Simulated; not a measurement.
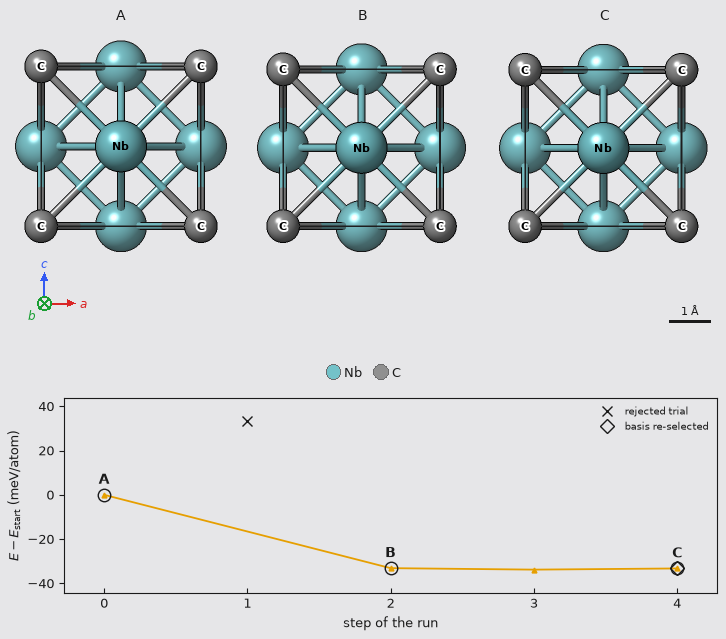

Frames of a relaxation of solid Nb3C (a generated structure, set up in Pm-3m) (coarse preliminary run), marked on the history of the run. The picture is a ball-and-stick view of the cell of the calculation, seen along the b axis.

Computed with DFT PBE, scalar-relativistic, plane waves, PAW. Settings: plane-wave cutoff 420 eV; k-point mesh 4 × 4 × 4; occupations gaussian; smearing width 0.1 eV; no spin polarisation; cell and atoms relaxed; force threshold 0.04 eV/Å; at most 70 steps.

Question: What happens along the run?

Answer: Over 2 accepted moves (4 points after the start) the energy falls by 33.3 meV per atom. All forces vanish by symmetry, so only the cell relaxes. Pressure: −10.45 GPa at the start and 0.13 GPa at the end. The line search rejected the trial step at point 1 of the run, counted from 0. At 1 point the geometry stayed and the basis and grid were re-selected for the new cell (energy shift of 0.5 meV per atom at most each time). No atom moves by more than 0.005 Å relative to the cell. The drawn cell changes as follows: a = b = c 3.969 → 3.884 Å (−2.1 %); the volume changes by −6.2 %. Among the contacts that change: Nb–Nb 2.806 → 2.747 Å, C–Nb 2.806 → 2.747 Å. The space group stays Pm-3m (No. 221). Energy changes below include the shifts from bases selected anew. From step 0 to 2: volume −5.4 %, energy −33.1 meV per atom. From step 2 to 4: volume −0.9 %, energy −0.1 meV per atom.

```json
{"step": "0", "E − E(0), meV/atom": "0.00", "pressure, GPa": "-10.45", "volume, Å³/atom": "15.627", "note": ""}
{"step": "1", "E − E(0), meV/atom": "33.14", "pressure, GPa": "19.25", "volume, Å³/atom": "13.451", "note": "rejected"}
{"step": "2", "E − E(0), meV/atom": "-33.13", "pressure, GPa": "-1.51", "volume, Å³/atom": "14.785", "note": ""}
{"step": "3", "E − E(0), meV/atom": "-33.79", "pressure, GPa": "0.16", "volume, Å³/atom": "14.651", "note": ""}
{"step": "4", "E − E(0), meV/atom": "-33.26", "pressure, GPa": "0.13", "volume, Å³/atom": "14.651", "note": "same geometry, new basis"}
```

Limits of the set-up: the k-point mesh may be coarse for a cell with partly filled bands.

A run of the PBE cell relaxation behind this (4 atoms in its input) needed 6.1 s on one thread of Arm Neoverse V1, with a peak memory of 0.3 GiB. The command was `dft run input.yaml --threads 1 --pin off --max-ram 2560MiB --backend cpu --events-out ev --progress --plain --runs-dir out`. The host was shared, so the time is rough. The program was a development build.
